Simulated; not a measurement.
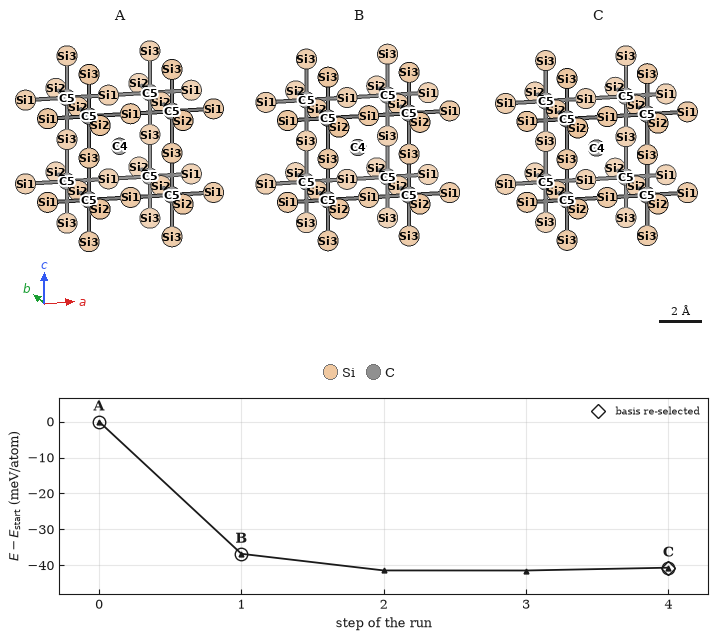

Frames of a relaxation of crystalline Si3C2 (a generated structure, set up in Pm-3m) (coarse preliminary run), marked on the history of the run. The picture is a ball-and-stick view of the cell of the calculation, seen slightly off an axis.

The calculation used an electronic-structure code, DFT PBE, scalar-relativistic, plane waves, PAW. Set-up: plane-wave cutoff 420 eV; k-point mesh 4 × 4 × 4; occupations gaussian; smearing width 0.1 eV; no spin polarisation; cell and atoms relaxed; force threshold 0.04 eV/Å; at most 70 steps.

**Describe the path.**

No atom moves by more than 0.005 Å relative to the cell. Cell: a = b = c 4.150 → 4.013 Å (−3.3 %). Volume −9.6 %. Among the contacts that change: Si1–C5 2.075 → 2.007 Å. The space group stays Pm-3m (No. 221). Over 3 accepted moves (4 points after the start) the energy falls by 40.7 meV per atom. All forces vanish by symmetry, so only the cell relaxes. The pressure goes from −8.75 to −0.10 GPa. At 1 point the geometry stayed and the basis and grid were re-selected for the new cell (energy shift of 0.8 meV per atom at most each time). The run took 7.6 s on 1 thread of Arm Neoverse N1, on a shared host, peak memory 0.3 GiB. Energy changes below include the shifts from bases selected anew. From step 0 to 1: volume −6.6 %, energy −36.8 meV per atom. From step 1 to 4: volume −3.2 %, energy −3.9 meV per atom.

```csv
step,"E − E(0), meV/atom","pressure, GPa","volume, Å³/atom",note
0,0.00,-8.75,14.295,
1,-36.80,-3.14,13.352,
2,-41.43,0.41,12.876,
3,-41.45,0.01,12.928,
4,-40.66,-0.10,12.928,"same geometry, new basis"
```

Limits of the set-up: the k-point mesh may be coarse for a cell with partly filled bands.
